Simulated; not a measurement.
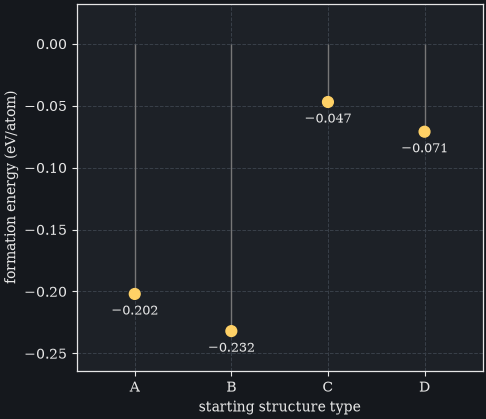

The plot gives the computed formation energy of each starting structure type for TlBr₃. The labels are replaced by letters. In alphabetical order the cases are: A15 type; BiF3 (D0_3); Cu3Au (L1_2); Li3N type.

How it was computed, with an electronic-structure code: a formula put on the sites of a structure type, uncorrected energy per atom over the elements' standard states (H N O F Cl as gases), plane-wave PAW DFT, cell and atoms relaxed at 0 K and 0 GPa, spin start parallel or as listed, metals to 4 meV/atom. Level: PBE, no spin polarisation.

| setting | value |
| --- | --- |
| wave cutoff | 420 eV |

The names give the starting types; a cell can relax into another structure.

Which letter stands for which starting structure type?

Answer. A: Li3N type (−0.202 eV/atom); B: A15 type (−0.232 eV/atom); C: Cu3Au (L1_2) (−0.047 eV/atom); D: BiF3 (D0_3) (−0.071 eV/atom).

Run times: 4 timed runs behind this (PBE cell relaxation; inputs of 4 to 8 atoms) took 4.2 to 9 s of wall time each, on one thread of AMD EPYC 9R45 (Zen 5). The hosts were shared, and the program was a development build.
